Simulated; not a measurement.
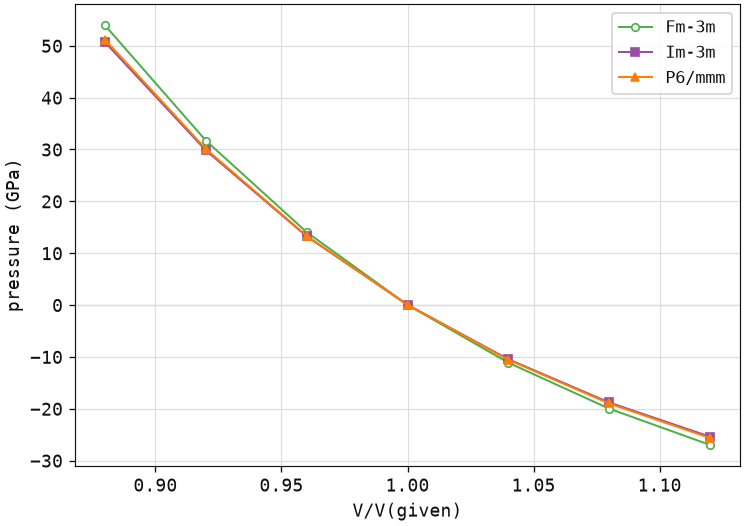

Plotted: pressure against V/V(given), with one curve for each structure, for Co.

How it was computed, with an electronic-structure code: plane-wave DFT, scalar-relativistic PAW made under PBE with cores redone for the functional, no dispersion; the given relaxed cell is scaled uniformly, energy at zero smearing counts from the unscaled cell, pressure at the given Fermi-Dirac smearing is positive in compression. Level: LDA, no spin polarisation.

wave cutoff 420 eV; smearing width 0.1 eV.

Settings that differ: Fm-3m: k mesh 18×18×18; Im-3m: k mesh 18×18×18; P6/mmm: k mesh 11×11×15; V(given) differs: Fm-3m 9.61 Å³/atom, Im-3m 9.83 Å³/atom, P6/mmm 9.82 Å³/atom.

Question: For Fm-3m: what does the pressure do across the range?

Answer: It falls from 53.93 GPa at V/V(given) 0.88 to −26.99 GPa at 1.12, and changes sign near 1.00.

Question: For Im-3m: what does the pressure do across the range?

Answer: It falls from 50.68 GPa at V/V(given) 0.88 to −25.40 GPa at 1.12, and changes sign near 1.00.

Caveats: held non-magnetic: a magnetic state may lie lower.

Time and hardware: 21 timed runs behind this took 0.75 to 3.8 s of wall time each (median 0.87 s), on 2 threads of various Arm Neoverse and Intel Xeon processors. The hosts were shared, so the times are rough. The program was a development build.
